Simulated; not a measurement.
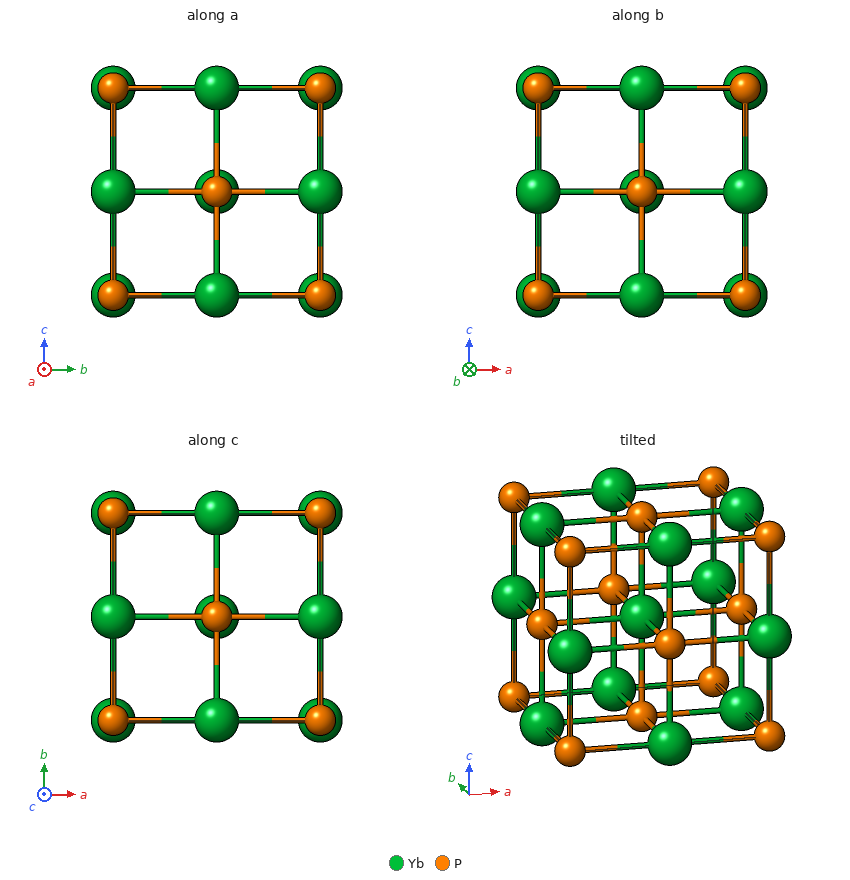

An orthographic ball-and-stick view of the structure, along the a axis, along the b axis, along the c axis and slightly off an axis. Atoms at the boundary of the conventional unit cell (the box) are drawn once for each face, edge or corner they touch.

Lattice parameters: a = 5.552 Å, b = 5.552 Å, c = 5.552 Å, α = 90.00°, β = 90.00°, γ = 90.00°. Put a along x and b in the xy plane.

> Set out the cell and atoms as a POSCAR file.

```
Yb P
1.0
     5.552    0.000    0.000
     0.000    5.552    0.000
     0.000    0.000    5.552
Yb P
4 4
Direct
  0.5000 0.0000 0.0000
  0.5000 0.5000 0.5000
  0.0000 0.0000 0.5000
  0.0000 0.5000 0.0000
  0.0000 0.0000 0.0000
  0.0000 0.5000 0.5000
  0.5000 0.0000 0.5000
  0.5000 0.5000 0.0000
```

It derives from a structure type known for this compound. Earlier steps of the study, as a rule a relaxation of our own, may have changed the cell and positions, so they can lie some per cent off the listed ones. A calculation with the program used it as input.

A run of the PBEsol single point behind this (2 atoms in its input) took 1.9 s on 4 threads of Intel Xeon at 2.5 GHz (Skylake/Cascade Lake), with a peak memory of 0.38 GiB. The host was shared, and the program was a development build.
